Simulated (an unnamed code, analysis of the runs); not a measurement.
# A homologous series of junctions, from (GeH2)2 chain with isocyanide ends, between Au (111) faces with adatoms, part 2 of 6

How fast does the conductance fall as the molecule grows?

unnamed code; DFT PBE, plane waves, PAW; relaxation of a junction, electrodes held but for their tips (the session's first sound run).

So far. Step 2 (Relaxing the junction, 84 atoms, molecule oligogermane …): The largest force component on a free atom ends at 0.017 eV/Å, under the limit of 0.05. The apex atoms end 11.10 Å apart, and their nearest bridge atoms lie at 1.95 Å (Au–C) and 1.95 Å (Au–C).

### Step 3. Transmission between the leads, 84 atoms, molecule oligogermane 2, isocyanide ends, units 2

This step: DFT PBE, plane waves, PAW; transmission of a junction between electrodes (unnamed code).

The cell is now read as a scatterer between two semi-infinite leads, named by two sites one period apart. The scattering states in its self-consistent potential are matched to the leads' states at each energy. A mesh across the current samples the surface zone of the faces.

input.yaml reads:

```yaml
crystal:
  lattice:
    - [8.8246926292, 0.0, 0.0]
    - [4.4123463146, 7.6424079975, 0.0]
    - [0.0, 0.0, 32.3309004628]
  atoms:
    - { symbol: Au, position: [0.722222222, 0.722222222, 1.0e-09] }
    - { symbol: Au, position: [0.722222222, 0.055555556, 1.0e-09] }
    - { symbol: Au, position: [0.722222222, 0.388888889, 1.0e-09] }
    - { symbol: Au, position: [0.055555556, 0.722222222, 1.0e-09] }
    - { symbol: Au, position: [0.055555556, 0.055555556, 1.0e-09] }
    - { symbol: Au, position: [0.055555556, 0.388888889, 1.0e-09] }
    - { symbol: Au, position: [0.388888889, 0.722222222, 1.0e-09] }
    - { symbol: Au, position: [0.388888889, 0.055555556, 1.0e-09] }
    - { symbol: Au, position: [0.388888889, 0.388888889, 1.0e-09] }
    - { symbol: Au, position: [0.833333333, 0.833333333, 0.074287357] }
    - { symbol: Au, position: [0.833333333, 0.166666667, 0.074287357] }
    - { symbol: Au, position: [0.833333333, 0.5, 0.074287357] }
    - { symbol: Au, position: [0.166666667, 0.833333333, 0.074287357] }
    - { symbol: Au, position: [0.166666667, 0.166666667, 0.074287357] }
    - { symbol: Au, position: [0.166666667, 0.5, 0.074287357] }
    - { symbol: Au, position: [0.5, 0.833333333, 0.074287357] }
    - { symbol: Au, position: [0.5, 0.166666667, 0.074287357] }
    - { symbol: Au, position: [0.5, 0.5, 0.074287357] }
    - { symbol: Au, position: [0.944444444, 0.944444444, 0.1485747135] }
    - { symbol: Au, position: [0.944444444, 0.277777778, 0.1485747135] }
    - { symbol: Au, position: [0.944444444, 0.611111111, 0.1485747135] }
    - { symbol: Au, position: [0.277777778, 0.944444444, 0.1485747135] }
    - { symbol: Au, position: [0.277777778, 0.277777778, 0.1485747135] }
    - { symbol: Au, position: [0.277777778, 0.611111111, 0.1485747135] }
    - { symbol: Au, position: [0.611111111, 0.944444444, 0.1485747135] }
    - { symbol: Au, position: [0.611111111, 0.277777778, 0.1485747135] }
    - { symbol: Au, position: [0.611111111, 0.611111111, 0.1485747135] }
    - { symbol: Au, position: [0.055555556, 0.055555556, 0.22286207] }
    - { symbol: Au, position: [0.055555556, 0.388888889, 0.22286207] }
    - { symbol: Au, position: [0.055555556, 0.722222222, 0.22286207] }
    - { symbol: Au, position: [0.388888889, 0.055555556, 0.22286207] }
    - { symbol: Au, position: [0.388888889, 0.388888889, 0.22286207] }
    - { symbol: Au, position: [0.388888889, 0.722222222, 0.22286207] }
    - { symbol: Au, position: [0.722222222, 0.055555556, 0.22286207] }
    - { symbol: Au, position: [0.722222222, 0.388888889, 0.22286207] }
    - { symbol: Au, position: [0.722222222, 0.722222222, 0.22286207] }
    - { symbol: Au, position: [0.5015173167, 0.4995518849, 0.2911956413] }
    - { symbol: C, position: [0.476394016, 0.4999841085, 0.3510456278] }
    - { symbol: "N", position: [0.4495370978, 0.4999919905, 0.3869501459] }
    - { symbol: Ge, position: [0.3848273101, 0.5000931671, 0.4418416941] }
    - { symbol: Ge, position: [0.6151726899, 0.4999068329, 0.4838709519] }
    - { symbol: "N", position: [0.5504629022, 0.5000080095, 0.5387625002] }
    - { symbol: C, position: [0.523605984, 0.5000158915, 0.5746670183] }
    - { symbol: H, position: [0.2070542194, 0.6674489158, 0.4468074247] }
    - { symbol: H, position: [0.3740764495, 0.3329221647, 0.4468136141] }
    - { symbol: H, position: [0.7929457806, 0.3325510842, 0.4789052214] }
    - { symbol: H, position: [0.6259235505, 0.6670778353, 0.4788990319] }
    - { symbol: Au, position: [0.4984826833, 0.5004481151, 0.6345170048] }
    - { symbol: Au, position: [0.277777778, 0.277777778, 0.702850576] }
    - { symbol: Au, position: [0.277777778, 0.611111111, 0.702850576] }
    - { symbol: Au, position: [0.277777778, 0.944444444, 0.702850576] }
    - { symbol: Au, position: [0.611111111, 0.277777778, 0.702850576] }
    - { symbol: Au, position: [0.611111111, 0.611111111, 0.702850576] }
    - { symbol: Au, position: [0.611111111, 0.944444444, 0.702850576] }
    - { symbol: Au, position: [0.944444444, 0.277777778, 0.702850576] }
    - { symbol: Au, position: [0.944444444, 0.611111111, 0.702850576] }
    - { symbol: Au, position: [0.944444444, 0.944444444, 0.702850576] }
    - { symbol: Au, position: [0.388888889, 0.388888889, 0.7771379325] }
    - { symbol: Au, position: [0.388888889, 0.722222222, 0.7771379325] }
    - { symbol: Au, position: [0.388888889, 0.055555556, 0.7771379325] }
    - { symbol: Au, position: [0.722222222, 0.388888889, 0.7771379325] }
    - { symbol: Au, position: [0.722222222, 0.722222222, 0.7771379325] }
    - { symbol: Au, position: [0.722222222, 0.055555556, 0.7771379325] }
    - { symbol: Au, position: [0.055555556, 0.388888889, 0.7771379325] }
    - { symbol: Au, position: [0.055555556, 0.722222222, 0.7771379325] }
    - { symbol: Au, position: [0.055555556, 0.055555556, 0.7771379325] }
    - { symbol: Au, position: [0.5, 0.5, 0.851425289] }
    - { symbol: Au, position: [0.5, 0.833333333, 0.851425289] }
    - { symbol: Au, position: [0.5, 0.166666667, 0.851425289] }
    - { symbol: Au, position: [0.833333333, 0.5, 0.851425289] }
    - { symbol: Au, position: [0.833333333, 0.833333333, 0.851425289] }
    - { symbol: Au, position: [0.833333333, 0.166666667, 0.851425289] }
    - { symbol: Au, position: [0.166666667, 0.5, 0.851425289] }
    - { symbol: Au, position: [0.166666667, 0.833333333, 0.851425289] }
    - { symbol: Au, position: [0.166666667, 0.166666667, 0.851425289] }
    - { symbol: Au, position: [0.611111111, 0.611111111, 0.925712645] }
    - { symbol: Au, position: [0.611111111, 0.944444444, 0.925712645] }
    - { symbol: Au, position: [0.611111111, 0.277777778, 0.925712645] }
    - { symbol: Au, position: [0.944444444, 0.611111111, 0.925712645] }
    - { symbol: Au, position: [0.944444444, 0.944444444, 0.925712645] }
    - { symbol: Au, position: [0.944444444, 0.277777778, 0.925712645] }
    - { symbol: Au, position: [0.277777778, 0.611111111, 0.925712645] }
    - { symbol: Au, position: [0.277777778, 0.944444444, 0.925712645] }
    - { symbol: Au, position: [0.277777778, 0.277777778, 0.925712645] }
kpoints:
  mp_grid: { grid: [4, 4, 1] }
scf:
  occupations: { method: fermi_dirac, width: 0.1 }
hamiltonian:
  xc: pbe
output:
  transmission: { leads: [[75, 0]], e_range: [-0.7, 0.7], de: 0.035, kmesh: [4, 4] }
  dos: { projected: true, e_range: [-5, 4] }
  write_potential: true
  write_density: true
  volumetric_format: npy
```

On the command line:

```bash
$ dft run input.yaml --threads 16 --pin off --max-ram 61440MiB --backend cuda --events-out ev --progress --plain --runs-dir out --max-vram 78GiB
```

Numbers of over 12 decimals in the logs are rounded to 6 here.

What it wrote:

```text
[...]
Crystal: 84 atoms, lattice volume = 2180.457 Å³
Basis set: ecut = 420 eV, 42619 PW (Γ)
Bands: 874, of which v1, the nominal top of the filled ones, is band 728 counted from 1 (727 counted from 0)
Symmetry: 2 space group operations
[...]
k-points: 10 of 16
[...]
SCF iter   1: F=—  HF=-982965.007260 eV  |F-HF|=—  |Δ(HF+E_count)|=         —  Δρ=4.05e-3  dr2=9.44e0  ethr=1.77e-3  ⟨swp⟩=6.0  Hψ=32788  notcnv=0  defer=537
[...]
SCF iter   9: F=-982964.386310 eV  HF=-982964.386310 eV  |F-HF|=2.35e-8  |Δ(HF+E_count)|=   7.39e-8  Δρ=1.96e-6  dr2=7.22e-8  ethr=6.87e-12  ⟨swp⟩=13.5  Hψ=41697  notcnv=0
SCF 1 converged in 9 iterations: F = -982964.386310 eV  dr2 = 7.22e-8
[...]
transmission: 49 of 490 steps passed
transmission: 100 of 490 steps passed
transmission: 154 of 490 steps passed
[...]
SCF converged after 9 iterations
[...]
--- Transmission ---
  basis      : 595 plane waves across, 49 finite elements along
  points     : 10, standing for a mesh of 4 x 4
  on the GPU : 9 of these points; the CPU solved the others: they were too small for the GPU, or it had no memory for them, could not solve them or had refused or failed an earlier call
  filling    : by the input's occupations and mesh, since the crystals that have channels conduct as metals do. If one of these is a semiconductor, that mesh has misplaced its level
  energies   : 41 from -0.700000 to 0.700000 eV about the Fermi level, 0.035000 eV apart; the leads are filled to 0.000000 eV, and channels, transmission and decay are at 0.000000 eV
  crystal 0  : Au9, at the sites [75, 0], period 2.4018 Å, over 19.21 Å; its Hamiltonian steps by up to 21.2 meV
    offset         : up to 0.0000 Å between an atom of the period and one for which it stands
    filled         : 0.9 meV under the level at which it is neutral
    channels       : 7.687500e0 a spin
    conductance    : 8.8301e14 S/m² at 300 K; may be off by some 0.0 % by where its bands' edges are placed, 11.4 % from the k-mesh, 0.0 % from the distance to neutral
  junction   : crystal 0 to crystal 0, -0.50 to 29.43 Å
    transmission   : 1.599290e-3 a spin
    conductance    : 1.8619e11 S/m² at 300 K (1.4137e11 on every other point, 1.8558e11 on every other energy)
    error estimate : 0.3 % from the energy spacing and 17.8 % from band edges of the leads and from resonances (wavevectors taken as independent; lower de), 49.5 % from the k-mesh, 11.8 % from the steps of its leads' Hamiltonians or their offsets (lay more layers), 0.3 % from the distance to neutral
    resistance     : 5.3698e0 Ω µm² beyond half of each lead's own
```

It took 7.8 min on 1 × NVIDIA GB200 with 16 threads of Arm Neoverse V2, shared host; peak memory 19 GiB.

Reading the cycles: dr2 is the Hartree energy of the density residual (eV), the measure of convergence; HF is the Harris–Foulkes estimate of the energy, which meets the free energy F at convergence.

Numbers from this step:

```
energy at zero smearing                                      : -982963.9180 eV
transmission at the Fermi level                              : 0.001599
step of the lead's Hamiltonian                               : 21.2 meV
conductance                                                  : 0.001621 G₀
conductance of the bulk lead, a 3×3 cell, mean over the mesh : 7.686 G₀
channels of the bulk lead, one spin, mean over the mesh      : 7.688
```

Table of transmission, one spin by energy, zero at the Fermi level:

```
energy (eV)  transmission, one spin
     -0.700                  4.2e-4
     -0.630                  4.9e-4
     -0.525                  6.6e-4
     -0.455                 0.00101
     -0.385                 0.00140
     -0.280                  8.6e-4
     -0.210                  9.8e-4
     -0.140                 0.00113
     -0.035                 0.00146
      0.000                 0.00160
      0.035                 0.00176
      0.140                 0.00246
      0.210                 0.00340
      0.280                 0.00751
      0.385                 0.00323
      0.455                 0.00396
      0.525                 0.00523
      0.630                 0.00839
      0.700                  0.0120
```

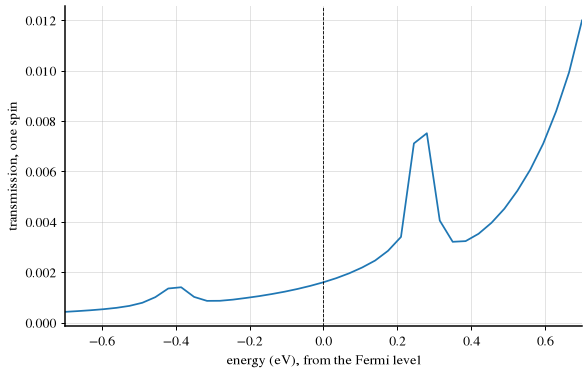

Transmission, one spin against energy.

The open channels of the lead, one spin by energy, zero at the Fermi level:

```
energy (eV)  open channels of the lead, one spin
     -0.700                                 5.69
     -0.595                                 5.81
     -0.490                                 5.81
     -0.385                                 6.56
     -0.280                                 7.69
     -0.175                                 7.69
     -0.070                                 7.69
      0.000                                 7.69
      0.070                                 7.69
      0.175                                 7.69
      0.280                                 7.31
      0.385                                 7.31
      0.490                                 7.31
      0.595                                 7.31
      0.700                                 7.31
```

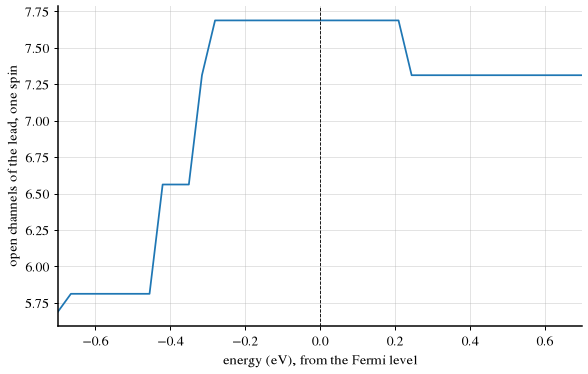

Open channels of the lead, one spin, plotted against energy.

The planar mean of the electrostatic potential energy, less the Fermi level oscillates, so the rows of the table below give means over windows of 2.44 Å about each position, cut where the curve ends. Its maxima inside the range that stand out by 2 % of the span (Å: eV): 1.3: 0.755, 3.7: 0.574, 6.0: 0.951, 8.8: 2.98, 10.5: 3.86, 11.9: 2.88, 14.9: 0.315, 19.4: 3.86, 21.3: 3.04, 24.0: 0.839, 26.4: 0.679, 28.7: 0.922, 31.2: 0.87. Its minima: 2.4: -16.2, 4.7: -16.2, 7.2: -16.0, 9.5: 2.39, 11.5: 2.45, 14.5: -0.234, 15.5: -0.257, 20.4: 2.40, 22.7: -16.0, 25.1: -16.2, 27.4: -16.1, 29.9: -16.2.

The planar mean of the electrostatic potential energy, less the Fermi level by z; means over each step:

```
z (Å)  planar mean of the electrostatic potential energy, less the Fermi level (eV)
 1.22                                                                         -7.97
 3.66                                                                         -7.93
 6.10                                                                         -7.89
 8.54                                                                         -1.39
10.98                                                                          3.05
13.42                                                                          1.44
15.86                                                                         0.901
18.30                                                                          2.76
20.74                                                                          2.29
23.18                                                                         -7.64
25.62                                                                         -7.86
28.06                                                                         -7.82
30.50                                                                         -7.78
```

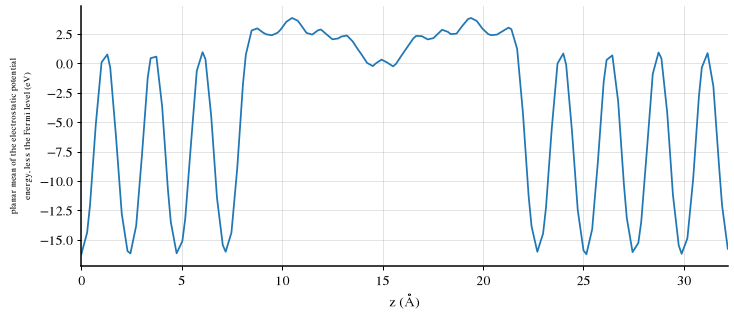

Planar mean of the electrostatic potential energy, less the Fermi level, plotted against z.

By hand: the program gives 1.8619 × 10^11 S/m² over the cell's cross-section of 67.44 Å² = 6.744 × 10^-19 m², so one cell conducts 1.256 × 10^-7 S. Divided by G0 = 2e²/h = 7.748 × 10^-5 S this is 0.00162 G0, a resistance of 7964 kΩ.

The conductance is 0.00162 G₀. The value hangs on where a semilocal functional puts the molecule's levels, which is known only roughly. The lead's Hamiltonian steps by 21.2 meV, which the program lets pass, though it counts in the error estimate. The largest term of the program's error estimate is 50 %, from the k-mesh.

### Step 4. Landauer integrals, 84 atoms

This step: Landauer integrals over the computed T(E), interpolated linearly between its energies (analysis of the runs above).

Conductance and thermopower are moments of T(E) over the thermal window; sliding the window along E stands for a gate that leaves T(E) rigid.

This step gave:

```yaml
conductance_at_300_k_interpolated_from_t_e: 0.001623 G₀
thermopower_at_300_k: -20.84 μV/K
lorenz_number_over_l0: 1.035
```

T(E) held rigid; rough near sharp steps of T(E). Conductance at 300 K against shift of the leads' level:

```
shift of the leads' level (eV)  conductance at 300 K (G₀)
                        -0.350                    0.00108
                        -0.300                     9.4e-4
                        -0.250                     9.3e-4
                        -0.200                    0.00101
                        -0.150                    0.00112
                        -0.100                    0.00125
                        -0.050                    0.00142
                         0.000                    0.00162
                         0.050                    0.00188
                         0.100                    0.00223
                         0.150                    0.00280
                         0.200                    0.00400
                         0.250                    0.00554
                         0.300                    0.00520
                         0.350                    0.00393
```

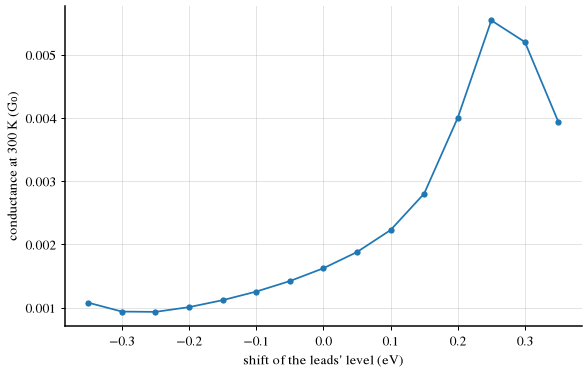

Conductance at 300 K against shift of the leads' level.

T(E) held rigid; rough near sharp steps of T(E). Thermopower at 300 K against shift of the leads' level:

```
shift of the leads' level (eV)  thermopower at 300 K (μV/K)
                        -0.350                         19.3
                        -0.300                         10.4
                        -0.250                        -5.91
                        -0.200                        -13.3
                        -0.150                        -16.1
                        -0.100                        -17.6
                        -0.050                        -19.1
                         0.000                        -20.8
                         0.050                        -23.8
                         0.100                        -30.3
                         0.150                        -43.8
                         0.200                        -51.7
                         0.250                        -18.5
                         0.300                         27.0
                         0.350                         28.1
```

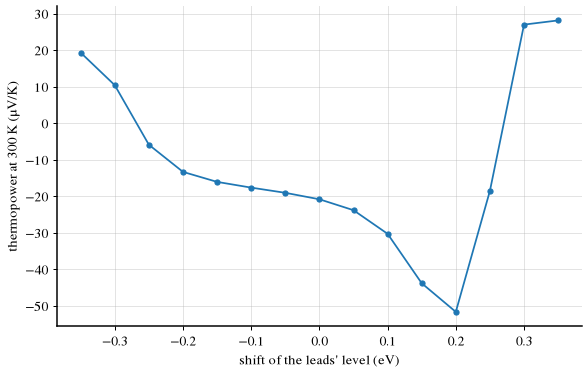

Thermopower at 300 K, plotted against shift of the leads' level.

The two levels move by half the bias each and T(E) is held rigid. The current from the zero-bias T(E) by bias:

```
bias (V)  current from the zero-bias T(E) (μA)
   0.000                                     0
   0.100                                0.0126
   0.200                                0.0257
   0.300                                0.0399
   0.400                                0.0569
   0.500                                0.0794
   0.600                                 0.104
   0.700                                 0.126
   0.800                                 0.145
```

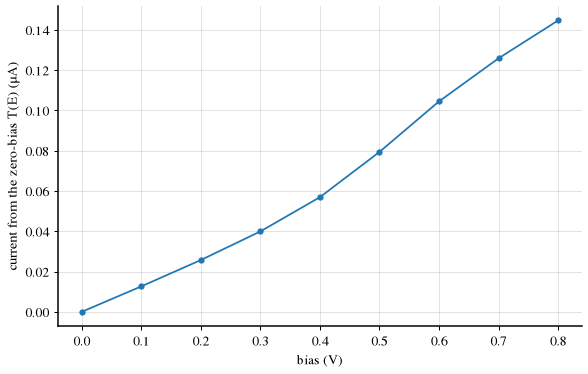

Current from the zero-bias T(E) against bias.

By hand, Mott's formula: S = −(π²k²T/3e) d ln T/dE, and π²k²T/3e = 7.33 μV/K × eV at 300 K. The computed T is 0.00133 at -0.070 eV and 0.00196 at +0.070 eV, so d ln T/dE ≈ 2.73 per eV and S ≈ -20.0 μV/K, against -20.8 from the integrals.

The thermopower is -20.8 μV/K. The Lorenz ratio is 1.04, where the Wiedemann-Franz law gives 1. These values rest on a semilocal level alignment and on the mesh across the current. Moving the level by up to 0.1 eV either way gives -30 to -18 μV/K.

(Continued in part 3 of 6.)

[Logs are printed without paths, hosts, clocks, repeated set-up lines and the standing remarks that a program may print on its own settings, such as how far it seeks lower states.]

[Hosts, paths, dates, database ids (printed as entryN), source tags and the programs' standing remarks are cut or masked in the printed files.]
